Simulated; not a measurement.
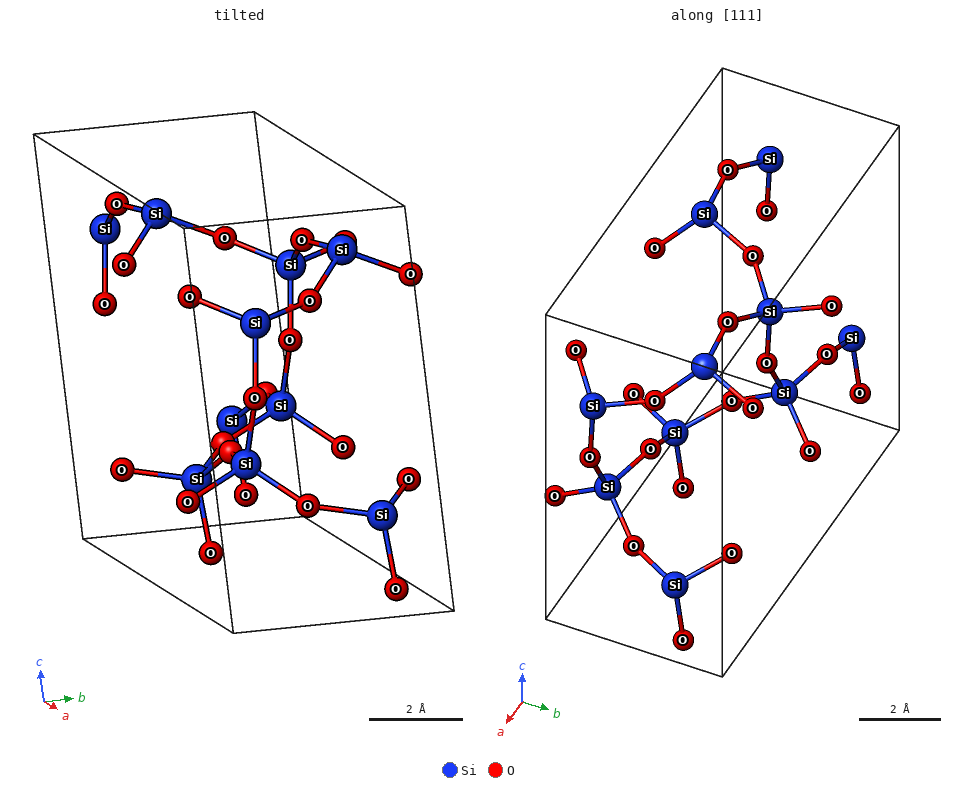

The image is a ball-and-stick drawing of a crystal, viewed slightly off an axis and along [111]. The lines enclose the conventional unit cell; boundary atoms appear with their images.

What structure is drawn here?

Chemical formula SiO₂. It takes space group Cc (No. 9) on a base-centred monoclinic lattice. Counting shared atoms by their share gives 8 Si, 16 O, or 24 atoms. Si bonds to four O in a tetrahedral arrangement at about 1.6 Å. Each O has two Si in a bent arrangement at about 1.6 Å. The bonds build a three-dimensional framework.

Starting structure: a structure based on an entry of the Crystallography Open Database. It was relaxed with DFT PBE, scalar-relativistic, plane waves, PAW.

Cost: the PBE cell relaxation behind this (12 atoms in its input) needed 2.4 min of wall time on one thread of Arm Neoverse V2, with a peak memory of 0.55 GiB. The host was shared, so the time is rough. The program was a development build.
